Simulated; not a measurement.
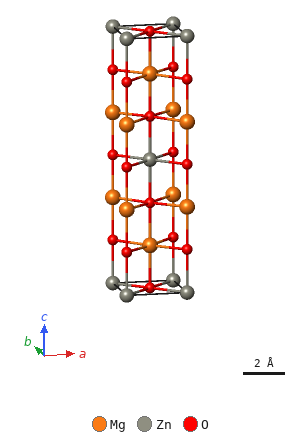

Normal modes of crystalline Mg$_{2}$ZnO$_{3}$ (a generated structure), space group I4/mmm (No. 139), at the zone centre. Style: ball-and-stick. Shown: the conventional cell (2 times the calculation's cell), slightly off an axis. Lengths and directions refer to the drawn axes.

Theory: DFT PBE, scalar-relativistic, plane waves, PAW.

Input file:
```yaml
crystal:
  lattice:
    - [-1.5151314295, 1.5151314295, 6.4108544635]
    - [1.5151314295, -1.5151314295, 6.4108544635]
    - [1.5151314295, 1.5151314295, -6.4108544635]
  atoms:
    - { symbol: Mg, position: [0.6655964218, 0.6655964218, 0.0] }
    - { symbol: Mg, position: [0.3344035782, 0.3344035782, 0.0] }
    - { symbol: Zn, position: [0.0, 0.0, 0.0] }
    - { symbol: O, position: [0.1683194421, 0.1683194421, 0.0] }
    - { symbol: O, position: [0.8316805579, 0.8316805579, 0.0] }
    - { symbol: O, position: [0.5, 0.5, 0.0] }
basis:
  ecutwfc: 420
kpoints:
  mp_grid: { grid: [12, 12, 12] }
hamiltonian:
  xc: pbe
scf:
  occupations: { method: fixed }
output:
  eigenvalues: true
phonons:
  method: dfpt
  dielectric: true
  rigid_motions: translations
  eigenvectors: true
```

Command:
```bash
dft run input.yaml --threads 1 --pin off --max-ram 2560MiB --backend cpu --events-out ev --progress --plain --runs-dir out
```

Frequencies are those without the non-analytic (LO–TO) term.

Give the spectrum at this point.

Answer. The calculation's cell holds 6 atoms, so there are 15 optical modes, in 10 levels. The optical modes span 3E_u + 3A₂u + 2E_g + 2A₁g. No level is unstable.

| level | symmetry | frequency (cm⁻¹) | activity |
| --- | --- | --- | --- |
| 1 | E_u | 157 | infrared-active |
| 2 | A₂u | 232 | infrared-active |
| 3 | E_g | 233 | Raman-active |
| 4 | E_u | 307 | infrared-active |
| 5 | A₁g | 354 | Raman-active |
| 6 | A₂u | 359 | infrared-active |
| 7 | E_u | 366 | infrared-active |
| 8 | E_g | 380 | Raman-active |
| 9 | A₂u | 485 | infrared-active |
| 10 | A₁g | 544 | Raman-active |

The displacement patterns (one member of each degenerate set), 6 of the levels:

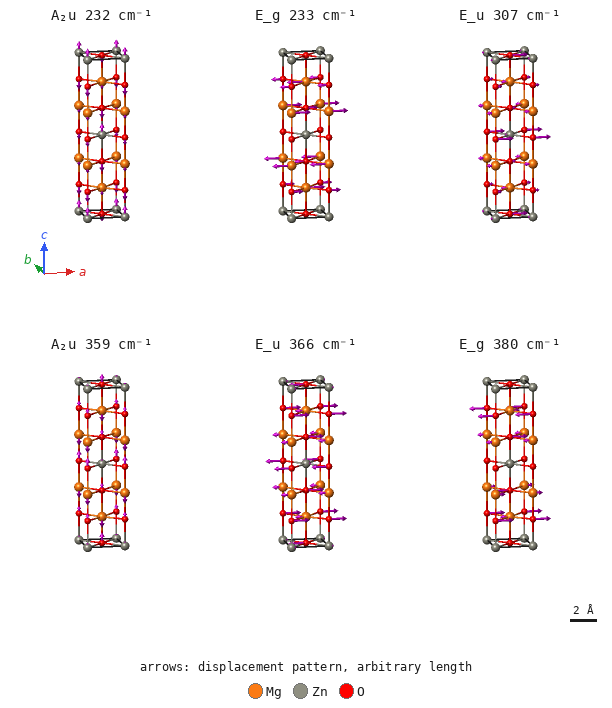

The PBE phonon run behind this needed 34 min of wall time on one thread of Intel Xeon 6975P-C (Granite Rapids), with a peak memory of 2.1 GiB. The host was shared, and the program was a development build.
